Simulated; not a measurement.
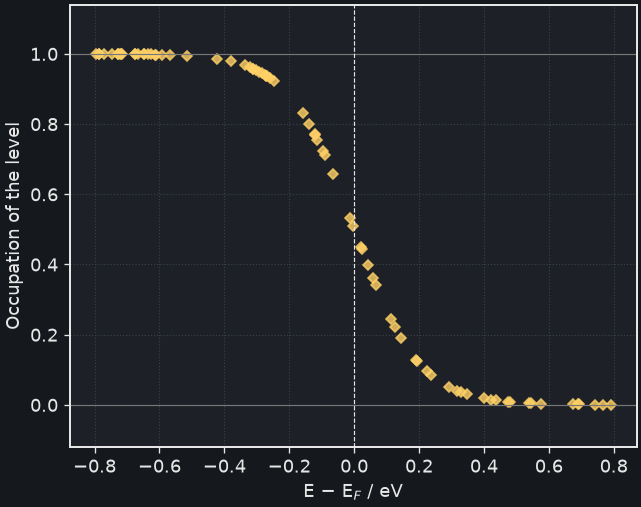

Occupations of the one-electron levels of the k mesh against their energy, from a run on GdCoSi, space group P4/nmm (No. 129), 6 atoms in the cell, with the program.

> Which smearing scheme was used (Fermi-Dirac, Gaussian, Methfessel-Paxton or cold), and about what width?

Fermi-Dirac smearing with a width of 0.1 eV. The occupations stay between 0 and 1 and have long exponential tails; the slope at the Fermi level is 1/(4 × width).

Run time: the run behind this (6 atoms in its input) took 63 s (wall time) on one thread (processor not recorded). The program was a development build.
